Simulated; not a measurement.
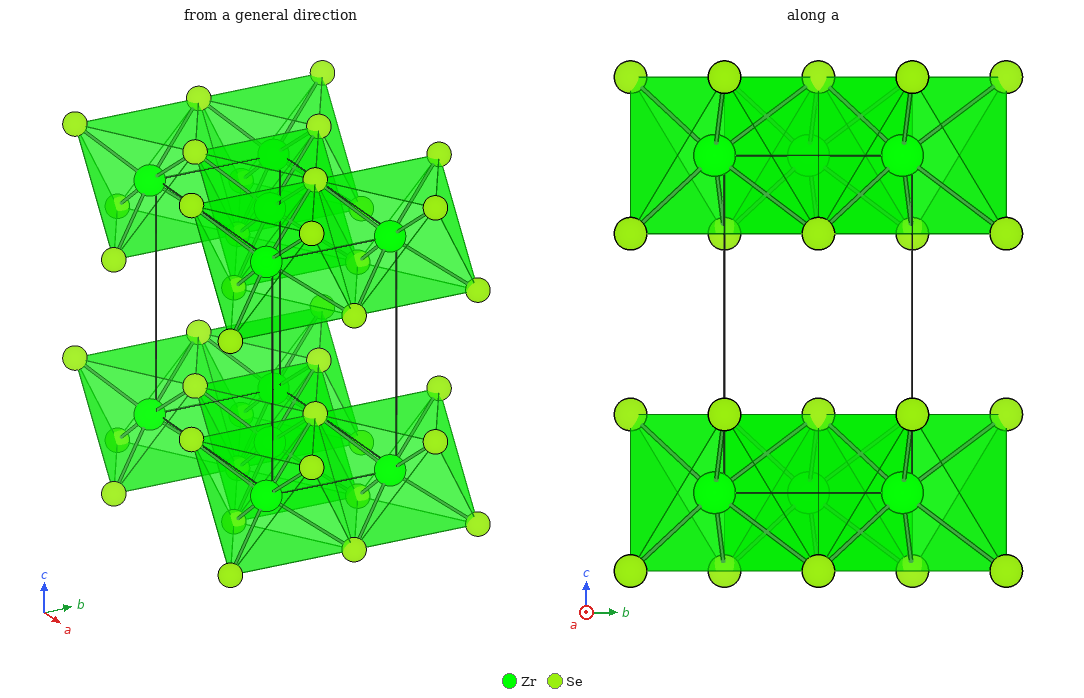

View from a general direction and along the a axis, drawn as a polyhedral model. One conventional unit cell is framed, with atoms on its boundary repeated. A few atoms beyond the faces are included.

Cell dimensions are a = 6.58 Å, b = 3.80 Å, c = 6.82 Å, α = 90.00°, β = 90.00°, γ = 90.00°.

The composition is ZrSe₂.

Q: Which of the Bravais lattices applies?

A: Base-centred monoclinic.

Q: Determine the space group.

A: C2 (No. 5), with Zr on 2a and Se on 4c.

Q: Which atoms are bonded to Se?

A: Each Se has three Zr in a trigonal pyramidal arrangement at about 2.6 to 2.8 Å.

Q: Describe the connectivity.

A: The contacts within bonding distance build ZrSe2 layers parallel to (001).

Q: How do the coordination polyhedra connect to each other, and what are they?

A: The polyhedra are ZrSe6 octahedra; they share edges.

Provenance: a structure type known for this compound. The cell was then strained or its atoms displaced on purpose. An electronic-structure calculation with the program was run on it.

At this level of theory the run's own cell isn't at rest (forces up to 0.7 eV/Å), so its distances can differ from those at equilibrium, the more so the softer the solid.

Run time: the PBE single point behind this (3 atoms in its input) took 26 s of wall time on 2 threads of Arm Neoverse V1, with a peak memory of 0.56 GiB. The command was `dft run input.yaml --threads 2 --pin off --max-ram 2662MiB --backend cpu --events-out ev --progress --plain --runs-dir out`. The host was shared, and the program was a development build.
